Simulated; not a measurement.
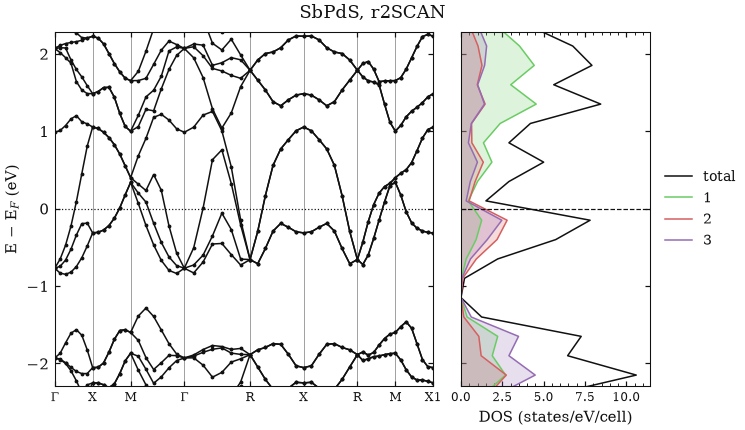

Band structure and density of states. Energies are counted from the Fermi level. The path runs straight from each named point to the next. The partial curves are projected on Löwdin-orthogonalised atomic shells.

Calculation on SbPdS, space group P2_13 (No. 198), 12 atoms in the cell; a = 6.12 Å, b = 6.12 Å, c = 6.12 Å, α = 90.00°, β = 90.00°, γ = 90.00°.

DFT with r2SCAN, PAW plane waves, no spin polarisation, 6×6×6 k mesh, cold smearing of 0.16 eV.

> The numbered curves are projections. Which is which? The candidates: Pd 4d, S 3p, Sb 5p.

1 is Sb 5p; 2 is Pd 4d; 3 is S 3p.

> Metal, semiconductor or insulator?

A metal: 4 bands cross the Fermi level along this path.

The structure was built from a prototype or by substitution, so it need not be a known phase. The atoms aren't at rest in this cell (largest force 0.8 eV/Å), so the relaxed material can differ. The cell is at 7 GPa in this functional.

The run behind this (12 atoms in its input) took 5.6 min of wall time on one thread (processor not recorded). The program was a development build.
